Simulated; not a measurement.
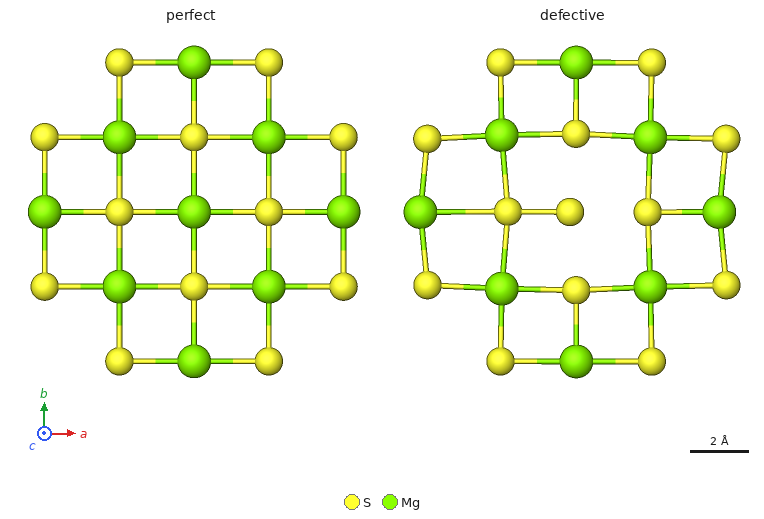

Left: perfect MgS. Right: the same region with one point defect, after relaxing the atoms in a supercell of 64 sites. The picture is a ball-and-stick view of the atoms within 6.0 Å of one point, in a slice 4.2 Å thick across the line of sight, seen along the c axis.

These are results of DFT, PBEsol, PAW, plane waves, not measurements. Settings: plane-wave cutoff 420 eV; k-point mesh 1 × 1 × 1; mesh shifted by (0.25, 0.25, 0.25); collinear spin. Fermi-Dirac smearing of 0.01 eV. A uniform background neutralises the charged cell. The axes drawn are those of the host's conventional cell.

**Which defect is it?**

A magnesium atom is replaced by sulfur.

The charge state of the cell is +1.

**What does the relaxation do around it?**

In the host the Mg atom has 6 S at 2.59 Å; the S atom ends with 2 S at 2.16 Å. Of the host's atoms, a sulfur atom moves furthest from its site, by 0.23 Å. The S atom itself moves about 0.30 Å from where it was put, the exact value depending on how a shift of the host is counted. The cell's net moment is 1.00 μB.

Limits of the set-up: the cell is charged, on a uniform background, and energies carry no finite-size correction.

Cost: the PBEsol relaxation behind this (64 atoms in its input) took 7.1 s (wall time) on one NVIDIA GB200 GPU, with 8 threads of Arm Neoverse V2. Launch command: `dft run in.yaml --threads 8 --pin off --max-ram 118750MiB --runs-dir r --events-out ev --progress --plain --backend cuda --devices 0, --max-vram 170GiB`. The machine was shared with other jobs. The program was a development build.
